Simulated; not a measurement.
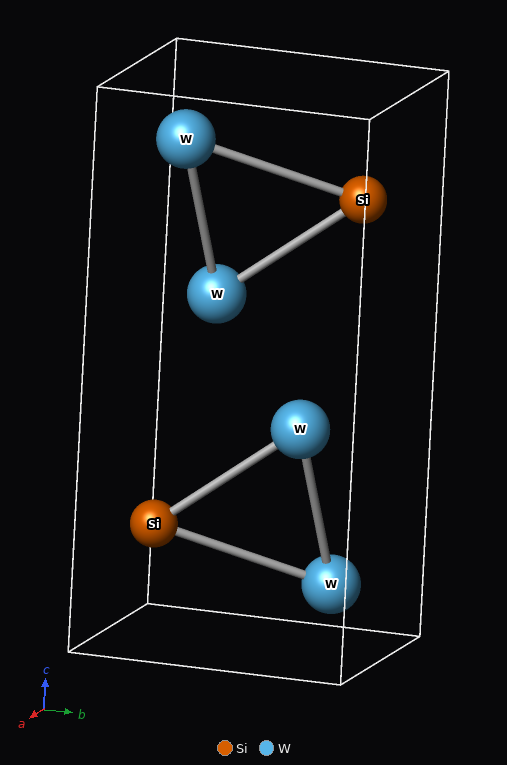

Structure drawing (ball-and-stick), viewed slightly off an axis. One conventional unit cell is framed, with atoms on its boundary repeated. Cell: a = 2.75 Å, b = 4.19 Å, c = 8.06 Å, α = 90.00°, β = 97.18°, γ = 90.00°.

The model was built from a structure type filled with these elements by a generator (whether the compound takes this form wasn't checked). Earlier steps of the study may have refined or changed the cell and positions. It went into a calculation with the program.

> What is this?

Its composition is SiW$_{2}$. The structure has P2_1/m (No. 11) symmetry and a primitive monoclinic lattice. One cell contains 2 Si, 4 W, 6 atoms in all. With all contacts inside bonding distance counted, the coordination numbers are Si 8 and W 8. Some metal-metal contacts may not be counted.

All computed values are from DFT PBE, scalar-relativistic, plane waves, PAW. Settings: plane-wave cutoff 420 eV, k-points about 0.16 Å⁻¹ apart, Gaussian smearing of 0.1 eV, no spin polarisation.

> Metal or not?

No gap: in this calculation bands cross the Fermi level.

> Predict the Bader charges.

Si -0.28 e; W +0.12 to +0.16 e.

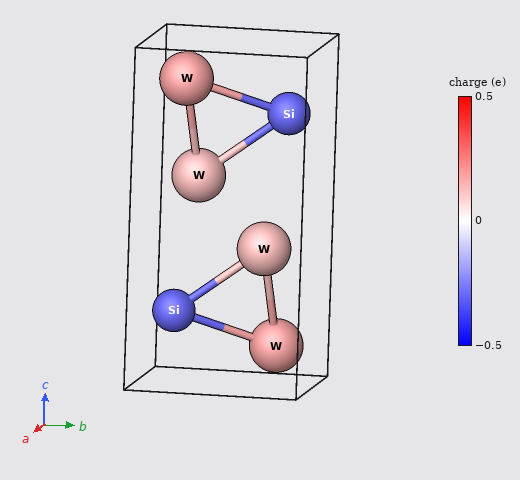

The atoms coloured by those charges. The run's cell of 6 atoms is drawn, so axes and origin can differ from the first picture.

> Do the forces and the stress vanish for this geometry?

Yes. The largest force is 0.01 eV/Å. The pressure is 0.0 GPa, close to zero.

Timing: the PBE single point behind this (6 atoms in its input) needed 1.9 min of wall time on one thread of Intel Xeon 6975P-C (Granite Rapids), with a peak memory of 1.5 GiB. Launch command: `dft run input.yaml --threads 1 --pin off --max-ram 2560MiB --backend cpu --events-out ev --progress --plain --runs-dir out`. The host was shared, so the time is rough. The program was a development build.
